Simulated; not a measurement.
## Run report: FePt, geometry relaxation (part 1 of 2)

- system: FePt (P4/mmm, 2 atoms in the cell)
- method: DFT PBE, scalar-relativistic, plane waves, PAW, spin-polarised

The structure was made by a generator, so it may or may not be a known phase. Figures and captions count atoms from 1; the log counts them from 0 in places.

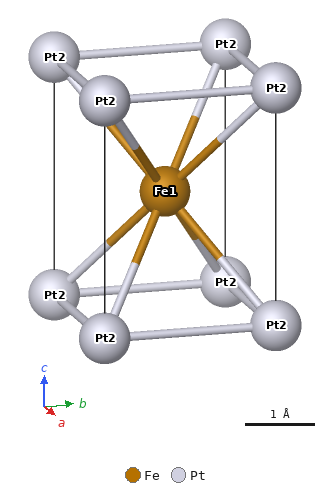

The input geometry (ball-and-stick view of the cell of the calculation, seen slightly off an axis; atoms are numbered from 1 in the order of the input). An atom can appear more than once, as a periodic image.

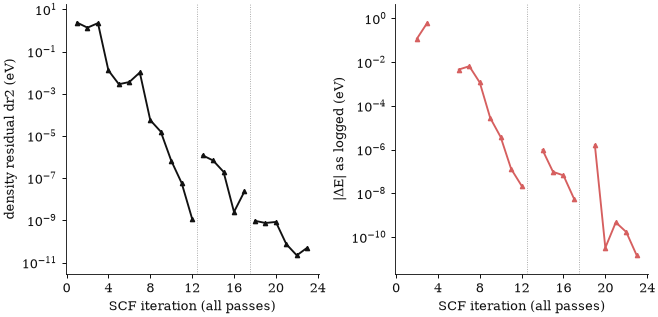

Convergence of the self-consistent field: density residual dr2 and size of the energy change against the SCF iteration. The dotted lines part the SCF passes of the relaxation: geometry steps, rejected trials and re-solves on a re-selected basis. The passes take 12, 5 and 6 iterations.

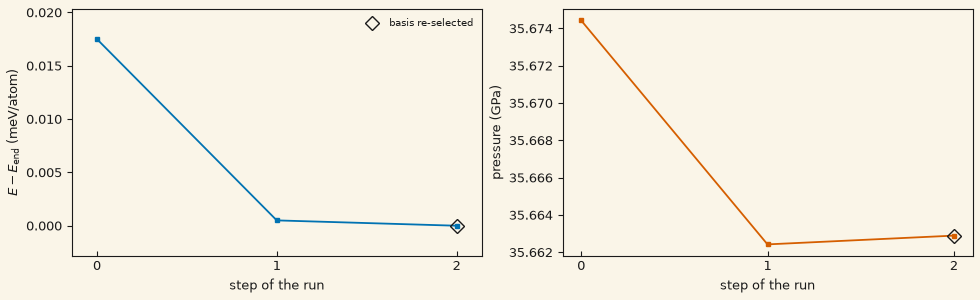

Progress of the relaxation, step by step (the first geometry is step 0 here and step 1 in the log). The energy falls by next to nothing (0.0 meV per atom) in 1 geometry step. All forces vanish by symmetry, so only the cell relaxes. Pressure: 35.67 GPa at the start and 35.66 GPa at the end. The atoms keep their places relative to the cell (all moves are under 0.005 Å). The space group stays P4/mmm (No. 123). A last SCF at the same geometry on a re-selected plane-wave basis shifts the energy by next to nothing (0.0 meV per atom). (Atoms are counted from 1 in the order of the input.)

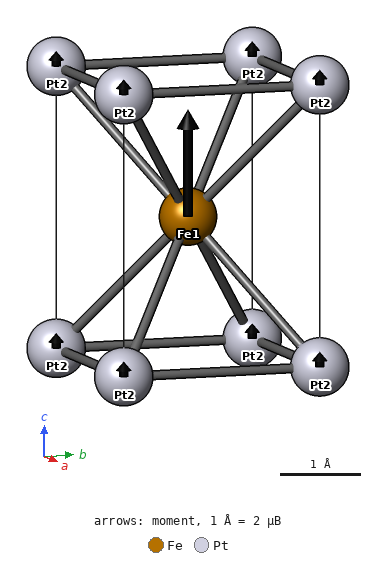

Magnetic moments of the sites as black arrows (ball-and-stick view of the cell of the calculation, seen slightly off an axis; atoms are numbered from 1 in the order of the input); small moments hardly show. The run is collinear, so the axis drawn is arbitrary. Site moments: Fe1 (2.74 μB); Pt2 (0.39 μB). They are counted near the atoms and needn't add up to the moment of the cell.

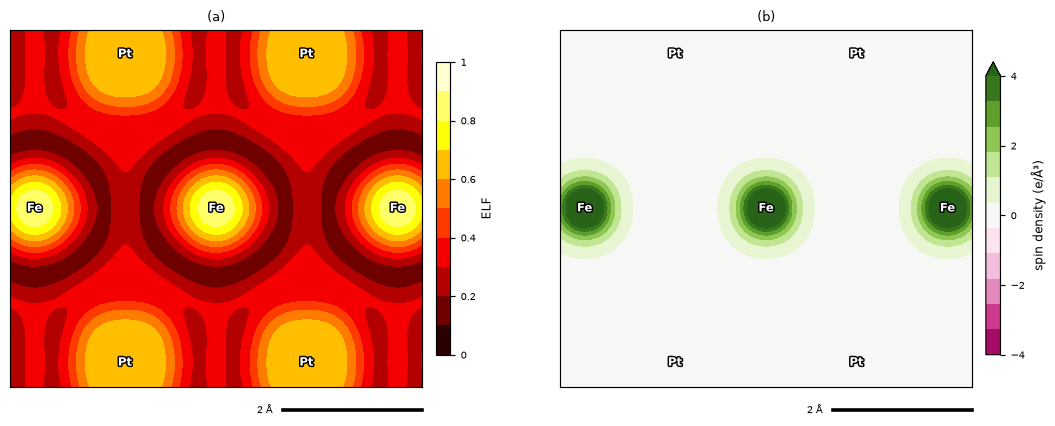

(a) electron localisation function; (b) spin density (up minus down) on the (011̄) plane of the conventional cell. The section cuts through Fe and Pt sites. Fe–Pt (2.58 Å): the ELF is about 0.30 at the midpoint; no localised pair between them. Fe–Fe (2.62 Å): the ELF is about 0.25 at the midpoint (no shared electron pair). Pt–Pt (2.62 Å): the ELF is about 0.30 at the midpoint (no localised pair between them). The strong features right at Fe and Pt lie inside the PAW spheres (semicore, d or f shells) and say nothing about bonding. The cell of the calculation (2 atoms) carries 3.1 μB net. The plotted fields are those of the smooth pseudo-waves, so they aren't physical inside the PAW spheres.

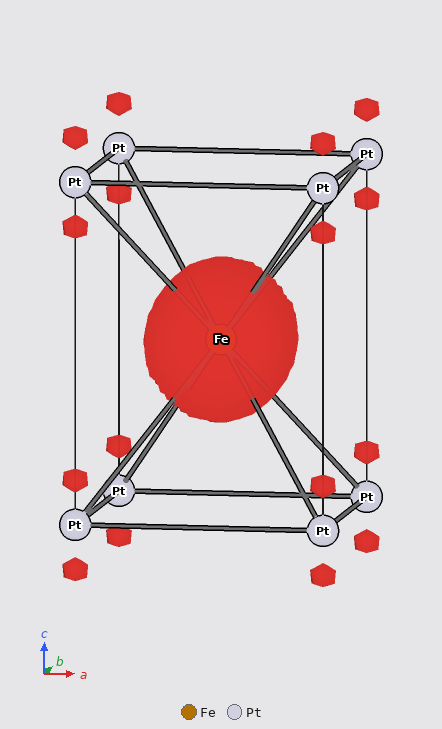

Isosurfaces of the spin density (up minus down) at +0.2 (red) and −0.2 e/Å³ (blue), seen at an oblique angle. Sticks mark near contacts. The outline is the cell set on symmetry axes. The cell of the calculation (2 atoms) carries 3.1 μB net. Only one sign reaches the isovalue.

The input that produced these results follows, with the program's output.

**The input**
```yaml
crystal:
  lattice:
    - [2.6168345321, 0.0, 0.0]
    - [0.0, 2.6168345321, 0.0]
    - [0.0, 0.0, 3.603803674]
  atoms:
    - { symbol: Fe, position: [0.5, 0.5, 0.5], spin: 3.28 }
    - { symbol: Pt, position: [0.0, 0.0, 0.0], spin: 0.42 }
basis:
  ecutwfc: 420
kpoints:
  mp_grid: { grid: [20, 20, 14] }
hamiltonian:
  xc: pbe
scf:
  occupations: { method: gaussian, width: 0.1 }
output:
  forces: true
  stress: true
  eigenvalues: true
  populations: true
  write_density: true
  write_potential: true
  elf: true
  volumetric_format: npy
magnetization:
  spin_polarized: true
relax:
  adjacent_minimum: "off"
  f_tol: 0.01
  max_steps: 30
  cell: { stress_tol: 0.1, fix: [volume] }
```

Command:
```bash
dft run input.yaml --threads 4 --pin off --max-ram 8192MiB --backend cpu --events-out ev --progress --plain --runs-dir out
```

**The program's output**
```
Engine: dft, x86_64-unknown-linux-gnu
Pseudopotentials: kind: paw
Pseudopotential: Fe, paw, valence charge 16, recommended cutoff 420 eV (normal), Fe.paw
Pseudopotential: Pt, paw, valence charge 18, recommended cutoff 420 eV (normal), Pt.paw
Functional definition: PBE
  parameter kappa = 0.804
  parameter beta = 0.06672455060314922
  exchange = pbe_x(kappa = kappa, mu = beta*pi^2/3)
  correlation = pbe_c(beta = beta)
Crystal: 2 atoms, lattice volume = 24.678 Å³
Basis set: ecut = 420 eV, 505 PW (Γ), exchange–correlation on 36×36×50 points (8 copies of the dense FFT grid, shifted against one another)
Bands: 23, of which v1, the nominal top of the filled ones, is band 17 counted from 1 (16 counted from 0)
Symmetry: 16 space group operations
Space group: P4/mmm (ITA 123), of the structure as read, at distance tolerance 2.9e-5 Å
Magnetic group: BNS 123.339 (UNI 999), of the structure as read, at distance tolerance 2.9e-5 Å
k-points: 528 of 5600
Non-local potential: Fe, projectors of the file, l = 0: 3, l = 1: 2, l = 2: 3, l = 3: 1
Non-local potential: Pt, projectors of the file, l = 0: 3, l = 1: 2, l = 2: 2, l = 3: 1
PAW form: soft (Blöchl's): semilocal exchange-correlation on the pseudo side does not see the compensation charge
PAW one-centre angular grid: Fe, 590 points (default); XC on 64 Gauss nodes
PAW one-centre angular grid: Pt, 590 points (default); XC on 64 Gauss nodes
Initial density: superposition of atomic densities (chi_scale 0.1, normalization cell)
Starting moments: Σ|m| = 3.7 μB on 2 of 2 sites
Initial wavefunctions: pseudopotential atomic-orbital guess
Functional: x = pbe(κ = 0.804, μ = 0.2195149727645171), c = pbe(β = 0.06672455060314922)
SCF iter   1: F=—  HF=-17003.463312 eV  |F-HF|=—  |Δ(HF+E_count)|=         —  Δρ=5.59e-2 (↑4.22e-2 ↓5.59e-2)  dr2=2.36e0  dr2_m=4.75e-2  M=3.245 μB ∫|m|=3.304 μB  β_m=0.30  ethr=3.10e-3  ⟨swp⟩=4.7  Hψ=90405  notcnv=0
Mixer restart at iter 1: flushing history
preconditioner: auto → none  [metal: Δε(μ)=0.002 eV  Ē_g=10.609 eV  σ=0.100 eV  W_gap=0.01  n_scr=6 (ndim 8)  ℏωp=31.7 eV  f_vac=0.000  D(μ)=1.23/eV (n_scr^D=14)  sad-step TF]
SCF iter   2: F=—  HF=-17003.344591 eV  |F-HF|=—  |Δ(HF+E_count)|=   1.19e-1  Δρ=3.96e-2 (↑2.91e-2 ↓3.96e-2)  dr2=1.36e0  dr2_m=2.78e-2  M=3.209 μB ∫|m|=3.287 μB  β_m=0.61  ethr=3.10e-3  ⟨swp⟩=2.0  Hψ=37484  notcnv=0  defer=1403
SCF iter   3: F=—  HF=-17003.989296 eV  |F-HF|=—  |Δ(HF+E_count)|=   6.45e-1  Δρ=5.71e-2 (↑5.71e-2 ↓3.95e-2)  dr2=2.23e0  dr2_m=2.05e-2  M=3.170 μB ∫|m|=3.282 μB  β_m=0.43  ethr=3.10e-3  ⟨swp⟩=3.2  Hψ=49834  notcnv=0  defer=1445
SCF iter   4: F=—  HF=-17003.599820 eV  |F-HF|=—  |Δ(HF+E_count)|=         —  Δρ=7.94e-3 (↑5.51e-3 ↓7.94e-3)  dr2=1.28e-2  dr2_m=5.41e-3  M=3.136 μB ∫|m|=3.260 μB  β_m=0.43  ethr=3.10e-3  ⟨swp⟩=2.6  Hψ=44688  notcnv=0  defer=1463
Mixer restart at iter 4: flushing history
SCF iter   5: F=—  HF=-17003.623478 eV  |F-HF|=—  |Δ(HF+E_count)|=         —  Δρ=8.45e-3 (↑8.45e-3 ↓6.40e-3)  dr2=2.84e-3  dr2_m=1.10e-2  M=3.098 μB ∫|m|=3.224 μB  β_m=0.43  ethr=3.76e-5  ⟨swp⟩=2.6  Hψ=46626  notcnv=0  defer=1393
Mixer restart at iter 5: flushing history
SCF iter   6: F=—  HF=-17003.628083 eV  |F-HF|=—  |Δ(HF+E_count)|=   4.61e-3  Δρ=6.13e-3 (↑3.05e-3 ↓6.13e-3)  dr2=3.60e-3  dr2_m=4.39e-3  M=3.091 μB ∫|m|=3.221 μB  β_m=0.66  ethr=8.36e-6  ⟨swp⟩=2.4  Hψ=40162  notcnv=0  defer=1390
SCF iter   7: F=—  HF=-17003.634616 eV  |F-HF|=—  |Δ(HF+E_count)|=   6.53e-3  Δρ=5.06e-3 (↑5.06e-3 ↓1.77e-3)  dr2=1.02e-2  dr2_m=7.14e-4  M=3.092 μB ∫|m|=3.224 μB  β_m=0.59  ethr=8.36e-6  ⟨swp⟩=2.0  Hψ=46110  notcnv=0  defer=1394
SCF iter   8: F=—  HF=-17003.633432 eV  |F-HF|=—  |Δ(HF+E_count)|=   1.18e-3  Δρ=5.19e-4 (↑3.49e-4 ↓5.19e-4)  dr2=5.62e-5  dr2_m=2.71e-5  M=3.082 μB ∫|m|=3.218 μB  β_m=0.64  ethr=8.36e-6  ⟨swp⟩=2.7  Hψ=45486  notcnv=0  defer=1382
SCF iter   9: F=—  HF=-17003.633404 eV  |F-HF|=—  |Δ(HF+E_count)|=   2.83e-5  Δρ=1.58e-4 (↑1.58e-4 ↓1.45e-4)  dr2=1.61e-5  dr2_m=1.59e-7  M=3.082 μB ∫|m|=3.218 μB  β_m=0.62  ethr=1.65e-7  ⟨swp⟩=2.1  Hψ=39459  notcnv=0  defer=1377
SCF iter  10: F=—  HF=-17003.633400 eV  |F-HF|=—  |Δ(HF+E_count)|=   3.76e-6  Δρ=3.72e-5 (↑3.72e-5 ↓2.13e-5)  dr2=6.81e-7  dr2_m=4.48e-8  M=3.082 μB ∫|m|=3.218 μB  β_m=0.63  ethr=4.73e-8  ⟨swp⟩=2.0  Hψ=33628  notcnv=0  defer=1377
SCF iter  11: F=—  HF=-17003.633400 eV  |F-HF|=—  |Δ(HF+E_count)|=   1.31e-7  Δρ=1.68e-5 (↑1.68e-5 ↓7.13e-6)  dr2=5.89e-8  dr2_m=2.06e-8  M=3.082 μB ∫|m|=3.218 μB  β_m=0.80  ethr=2.00e-9  ⟨swp⟩=2.3  Hψ=36190  notcnv=0  defer=1377
SCF iter  12: F=-17003.633400 eV  HF=-17003.633400 eV  |F-HF|=7.09e-10  |Δ(HF+E_count)|=   2.23e-8  Δρ=2.44e-6 (↑2.44e-6 ↓1.09e-6)  dr2=1.19e-9  dr2_m=4.67e-10  M=3.082 μB ∫|m|=3.218 μB  ethr=1.73e-10  ⟨swp⟩=8.5  Hψ=146045  notcnv=0
SCF 1 converged in 12 iterations: F = -17003.633400 eV  dr2 = 1.19e-9
  greatest PAW one-centre occupation: 1.002 electrons in one spin orbital (limit 2), on the Fe atom at site 0 (counted from 0), in its partial waves of l = 1
relax step   1: F+E_penalty+E_count = -17003.63340046 eV  Δ(F+E_penalty+E_count) = +0.000e0 eV  max|allowed force component| = 3.155e-30 eV/Å  Δτ_max = 0.0000 Å  P = +35.674 GPa  Ω = 24.678 Å³  fix = [volume]  reactions: volume +35.674 GPa  (12 SCF iters, dr2 threshold 1.00e-7 eV, accepted)
Initial density: handed on by an earlier stage of this run
Starting moments: Σ|m| = 3.7 μB on 2 of 2 sites; this step starts from the density that it was given
Initial wavefunctions: those handed on with the density
iter 1 solved again at ethr=1.09e-8 eV; its pass at ethr=3.10e-3 eV (dr2=3.72e-6 eV) is discarded
```

The PBE fixed-volume relaxation behind this (2 atoms in its input) needed 80 s of wall time on 4 threads of Intel Xeon at 2.5 GHz (Skylake/Cascade Lake), with a peak memory of 0.8 GiB. The host was shared with other jobs. The program was a development build.
